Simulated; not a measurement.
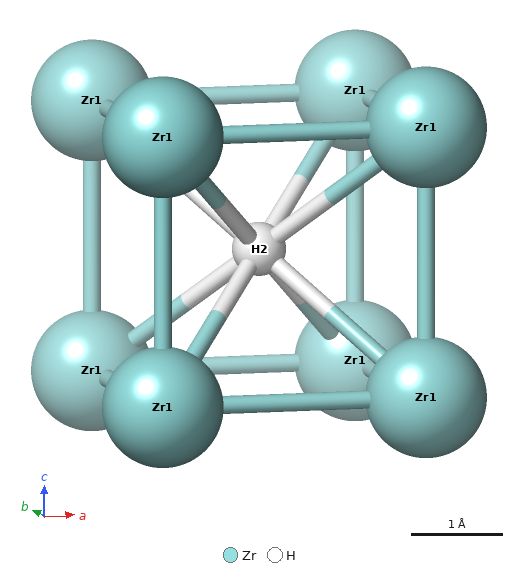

Starting structure of solid ZrH (a generated structure, set up in Pm-3m) (coarse preliminary run). A ball-and-stick model of the cell of the calculation, seen slightly off an axis.

Level of theory: DFT PBE, scalar-relativistic, plane waves, PAW.

Input file:
```yaml
crystal:
  lattice:
    - [3.02802314, 0.0, 0.0]
    - [0.0, 3.02802314, 0.0]
    - [0.0, 0.0, 3.02802314]
  atoms:
    - { symbol: Zr, position: [0.0, 0.0, 0.0] }
    - { symbol: H, position: [0.5, 0.5, 0.5] }
basis:
  ecutwfc: 420
kpoints:
  mp_grid: { grid: [6, 6, 6] }
hamiltonian:
  xc: pbe
scf:
  occupations: { method: gaussian, width: 0.1 }
  lower_state_search: "off"
output:
  forces: true
  stress: true
  eigenvalues: true
relax:
  adjacent_minimum: "off"
  f_tol: 0.04
  max_steps: 70
  cell: { stress_tol: 0.4 }
```

Command:
```bash
dft run input.yaml --threads 1 --pin off --max-ram 2560MiB --backend cpu --events-out ev --progress --plain --runs-dir out
```

What does the optimiser find from here?

Answer. No atom moves by more than 0.005 Å relative to the cell. The drawn cell changes as follows: a = b = c 3.028 → 2.944 Å (−2.8 %); the volume changes by −8.1 %. Among the contacts that change: Zr1–Zr1 3.028 → 2.944 Å, Zr1–H2 2.622 → 2.549 Å. The space group stays Pm-3m (No. 221). Over 3 accepted moves (4 points after the start) the energy falls by 55.2 meV per cell of the calculation. All forces vanish by symmetry, so only the cell relaxes. Pressure: −7.27 GPa at the start and −0.08 GPa at the end. At 1 point the geometry stayed and the basis and grid were re-selected for the new cell (energy shift of 0.8 meV per cell of the calculation at most each time).

Final geometry:

```
Zr H
1.0
     2.94364    0.00000    0.00000
     0.00000    2.94364    0.00000
     0.00000    0.00000    2.94364
Zr H
1 1
Direct
  0.00000 0.00000 0.00000
  0.50000 0.50000 0.50000
```

After the run, drawn alike:

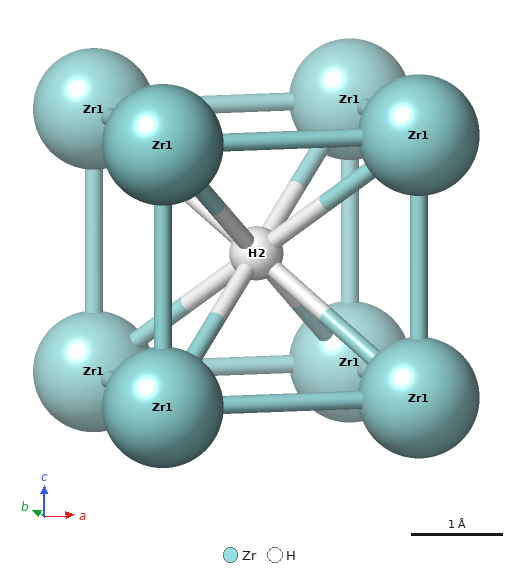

Timing: the PBE cell relaxation behind this (2 atoms in its input) took 2.4 s on one thread of Arm Neoverse V2, with a peak memory of 0.27 GiB. The host was shared, and the program was a development build.
